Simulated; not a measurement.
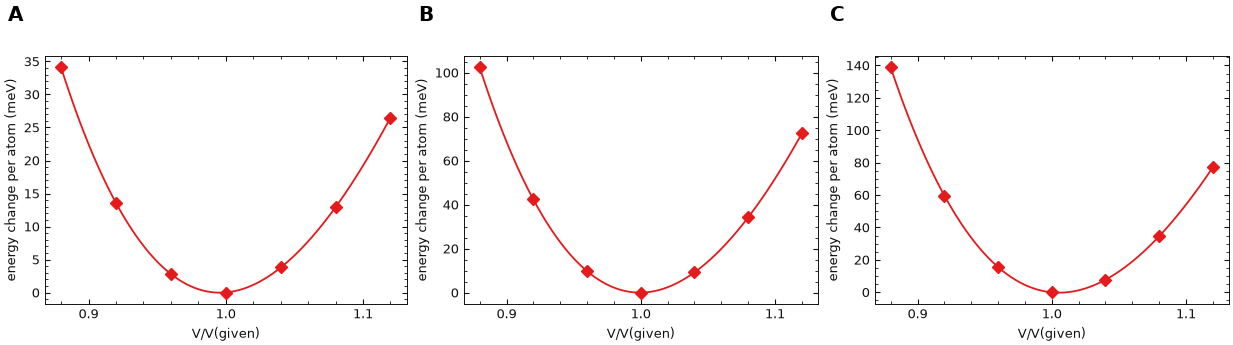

Each panel shows the energy change per atom against V/V(given) for one of these solids: Cr, Pm-3m (No. 221), 13.0 Å³/atom; Ti, P6_3/mmc (No. 194), 17.8 Å³/atom; Yb, Fm-3m (No. 225), 37.9 Å³/atom.

How it was computed, with an electronic-structure code: plane-wave DFT, scalar-relativistic PAW made under PBE with cores redone for the functional, no dispersion; the given relaxed cell is scaled uniformly, energy at zero smearing counts from the unscaled cell, pressure at the given Fermi-Dirac smearing is positive in compression. Level: revPBE, spin-polarised. The state reached is without moments.

Match the panels to the solids.

Answer. A is Yb (energy change per atom from 0.00 meV to 34.08 meV, V0 37.71 Å³/atom, B0 17.5 GPa); B is Ti (energy change per atom from 0 meV to 102 meV, V0 17.75 Å³/atom, B0 107 GPa); C is Cr (energy change per atom from 0 meV to 139 meV, V0 13.06 Å³/atom, B0 175 GPa).

For Cr, limits of the calculation: search for a lower magnetic state is off.

Run times: 21 timed runs behind this (revPBE equation of state) needed 2.9 to 7.1 s of wall time each (median 5.3 s), on 2 to 4 threads of Arm Neoverse V1 (where recorded). Some hosts were shared, and the program was a development build.
